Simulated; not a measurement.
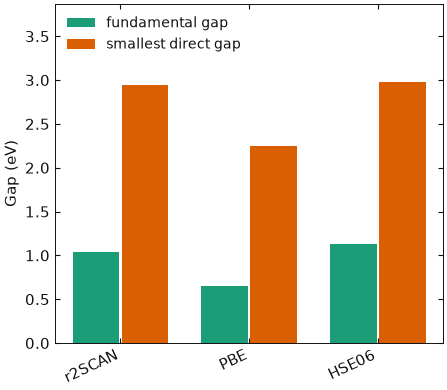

Gaps of Li3Sb, space group I4/mmm, 4 atoms in the cell, epitaxial (xy) strain +0.9%, at several levels of theory on one cell (plane waves and PAW; edges over the mesh and the special points).

### How does the gap depend on the level, and does its kind change?

In rising order: PBE 0.65 eV, r2SCAN 1.04 eV and HSE06 1.13 eV. It is indirect at every level.

Wall times with 4 atoms in the input: PBE single point, 1.5 s; r2SCAN single point, 3.6 s; HSE06 single point, 68 s. They ran on 4 threads (processor not recorded). This isn't a like-for-like benchmark. The program was a development build.
